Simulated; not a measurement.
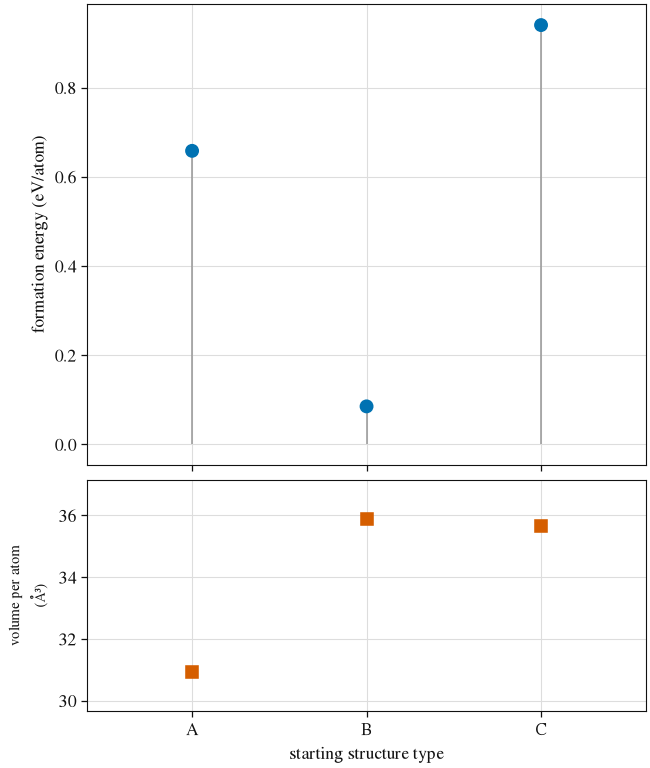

The plot gives the computed formation energy of each starting structure type, with the volume per atom below, for RbSi. The labels are replaced by letters. In alphabetical order the cases are: FeB type; FeSi (B20); NaTl (B32).

How it was computed, with an electronic-structure code: a formula put on the sites of a structure type, uncorrected energy per atom over the elements' standard states (H N O F Cl as gases), plane-wave PAW DFT, cell and atoms relaxed at 0 K and 0 GPa, spin start parallel or as listed, metals to 4 meV/atom. Level: PBE, no spin polarisation.

```tsv
setting	value
wave cutoff	420 eV
```

The names give the starting types; a cell can relax into another structure.

### Which letter stands for which starting structure type?

A: NaTl (B32) (0.658 eV/atom); B: FeB type (0.085 eV/atom); C: FeSi (B20) (0.940 eV/atom).

Timing: 3 timed runs behind this (PBE cell relaxation; inputs of 4 to 8 atoms) took 34 s to 6 min of wall time each, on one thread of Intel Xeon Platinum 8259CL (Skylake/Cascade Lake). The hosts were shared, and the program was a development build.
